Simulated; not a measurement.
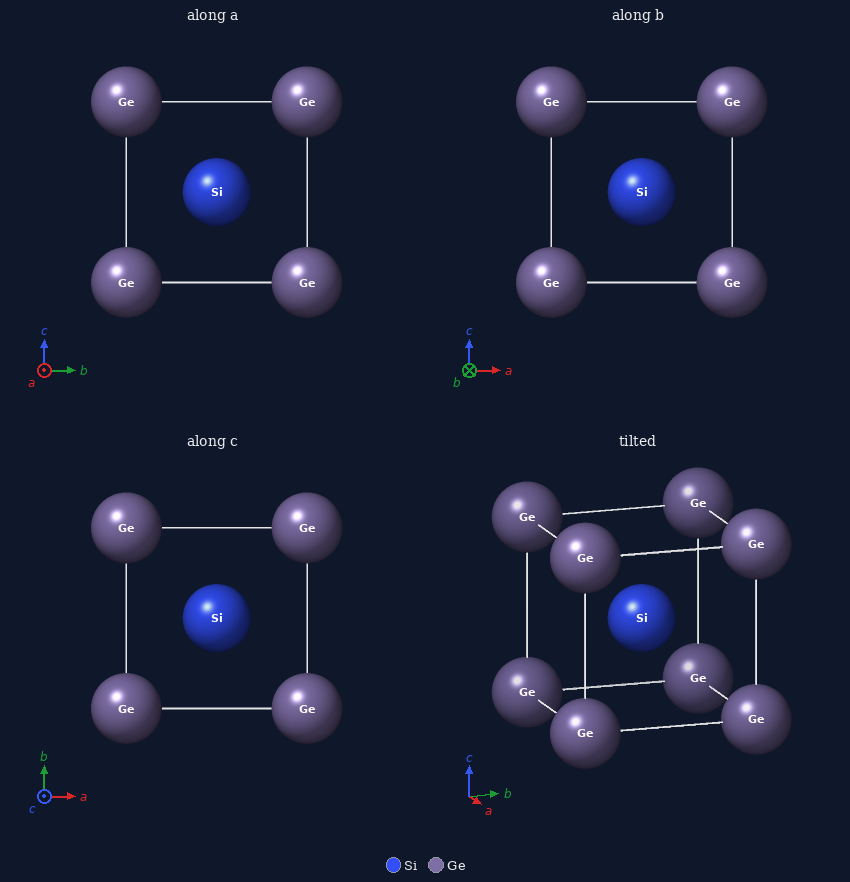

View along the a axis, along the b axis, along the c axis and slightly off an axis, drawn as a spheres-only model. The lines enclose the conventional unit cell; boundary atoms appear with their images.

Lattice parameters: a = 3.0769 Å, b = 3.0769 Å, c = 3.0769 Å, α = 90.000°, β = 90.000°, γ = 90.000°.

### Put the structure into a CIF in P1 with every atom of the cell.

```cif
data_structure
_symmetry_space_group_name_H-M 'P 1'
_symmetry_Int_Tables_number 1
_cell_length_a 3.0769
_cell_length_b 3.0769
_cell_length_c 3.0769
_cell_angle_alpha 90.000
_cell_angle_beta 90.000
_cell_angle_gamma 90.000
_cell_volume 29.13
loop_
_atom_site_label
_atom_site_type_symbol
_atom_site_fract_x
_atom_site_fract_y
_atom_site_fract_z
_atom_site_occupancy
Si1 Si 0.5000 0.5000 0.5000 1
Ge1 Ge 0.0000 0.0000 0.0000 1
```

The picture shows a generated cell, made by putting these elements into a known structure type (the compound may or may not exist in this form); the geometry isn't optimised. A calculation with the program used it as input.

At this level of theory the cell isn't at rest (compressed, at 29 GPa), so its distances can differ from those at equilibrium, the more so the softer the solid.

Run time: the run behind this (2 atoms in its input) took 16 s (wall time) on one thread (processor not recorded). The program was a development build.
